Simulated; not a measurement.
## Electronic structure of AlGaAs$_{2}$ in real space

The calculation's input:

```
crystal:
  lattice:
    - [-5.667386748, 5.667386748, 0.0]
    - [-5.6673291517, 5.75964e-05, 5.6685235339]
    - [-5.75964e-05, 5.6673291517, 5.6685235339]
  atoms:
    - { symbol: Al, position: [0.0002341418, -0.0002341418, -0.0002341418] }
    - { symbol: Al, position: [0.5002341418, -0.0002341418, -0.0002341418] }
    - { symbol: Al, position: [-2.7483e-06, 0.5007194917, -0.0007139951] }
    - { symbol: Ga, position: [7.077e-06, -6.92561e-05, 0.5000551021] }
    - { symbol: Ga, position: [0.500007077, 0.5000551021, -6.92561e-05] }
    - { symbol: Al, position: [0.4999972517, -0.0007139951, 0.5007194917] }
    - { symbol: Ga, position: [-0.0001586644, 0.5001586644, 0.5001586644] }
    - { symbol: Ga, position: [0.4998413356, 0.5001586644, 0.5001586644] }
    - { symbol: As, position: [0.8748983554, 0.8751159072, 0.374888359] }
    - { symbol: As, position: [0.3750973784, 0.8751159072, 0.374888359] }
    - { symbol: As, position: [0.8750165256, 0.3752334841, 0.3747334647] }
    - { symbol: As, position: [0.8749079345, 0.8751664755, 0.8750176556] }
    - { symbol: As, position: [0.3750165256, 0.3747334647, 0.3752334841] }
    - { symbol: As, position: [0.3749079345, 0.8750176556, 0.8751664755] }
    - { symbol: As, position: [0.8750973784, 0.374888359, 0.8751159072] }
    - { symbol: As, position: [0.3748983554, 0.374888359, 0.8751159072] }
basis:
  ecutwfc: 500
kpoints:
  mp_grid: { grid: [4, 4, 4] }
  band_path: { path: [[0.0, 0.0, 0.0], [0.05, 0.0, 0.0]], npoints: 1 }
hamiltonian:
  xc: r2scan
scf:
  occupations: { method: gaussian, width: 0.02 }
  n_extra_bands: 11
output:
  forces: true
  stress: true
  eigenvalues: true
  write_density: true
  write_potential: true
  elf: true
  volumetric_format: npy
```

Command:

```sh
dft run input.yaml --threads 4 --pin off --max-ram 10240MiB --backend cpu --events-out ev --progress --plain --runs-dir out
```

Below, planes, directions and counts refer to the conventional cell (a = 8.01 Å, b = 8.01 Å, c = 11.34 Å, α = 90.00°, β = 90.00°, γ = 90.00°).

Space group Ima2; a generated structure, not necessarily the stable one.

All numbers below come from DFT r2SCAN, scalar-relativistic, plane waves, PAW.

The density is the valence pseudo-density of a PAW calculation; it isn't the true density close to the nuclei.

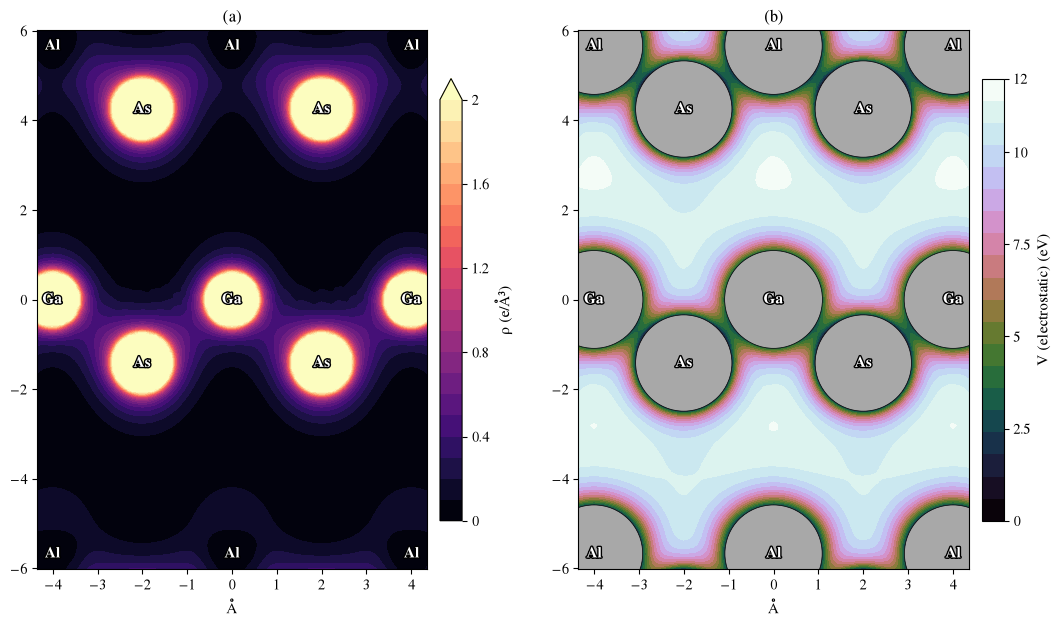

Figure 1. (a) valence charge density (pseudo); (b) electrostatic potential energy of an electron on the (010) plane of the conventional cell. Grey discs cover the atomic cores in the potential map.

What does the map show?

Answer. The section cuts through Al, Ga and As sites.
Al–As (2.45 Å): ρ at the midpoint is about 0.49 e/Å³.
Ga–As (2.46 Å): ρ is about 0.5 e/Å³ halfway.
Between the atoms the lowest density in this plane is 0.02 e/Å³.
Outside the cores the potential energy rises away from the atoms and is highest about 2.4 Å from the nearest atoms; its zero is arbitrary.

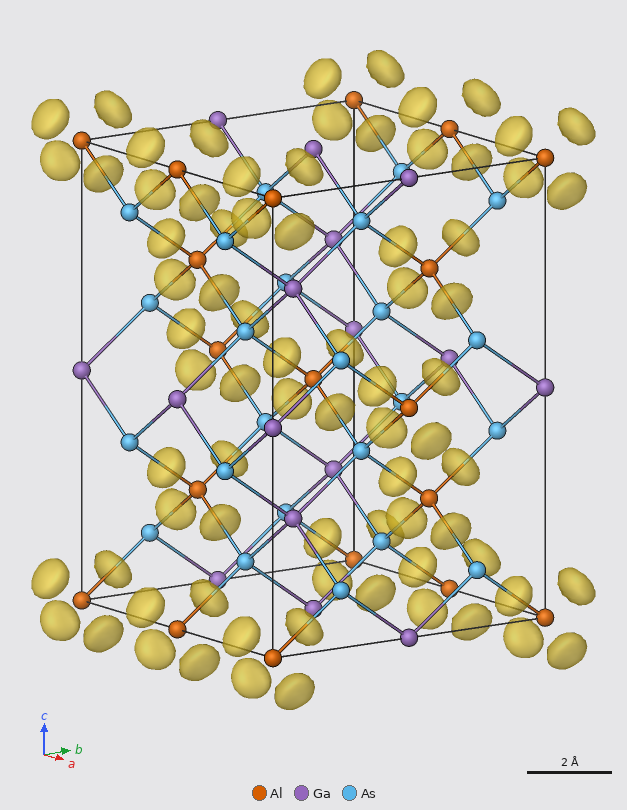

Figure 2. Isosurface of the electron localisation function at 0.85 (yellow), seen at an oblique angle. Core shells and regions of very low density are left out. Sticks mark near contacts.

Where are the electrons localised?

Answer. The ELF exceeds this value in 32 regions between bonded Al–As atoms (shared pairs), counted in one cell of 32 atoms. Any copies at cell faces, edges or corners count once. Along the contacts the grid gives the following. Al–As (2.45 Å): the ELF peaks at about 0.95 between the atoms, as expected for a covalent bond. Ga–As (2.45 Å): the ELF peaks at about 0.80 between the atoms; a shared electron pair.

Does the calculation give a band gap?

Answer. It is gapped, with a Kohn–Sham gap of 1.4 eV on the k-point mesh (the band edges may lie off the mesh, which would make the gap smaller).

Timing: the run behind this (16 atoms in its input) needed 21 s (wall time) on 4 threads of Intel Xeon 6975P-C (Granite Rapids), with a peak memory of 2.2 GiB. The host was shared, and the program was a development build.
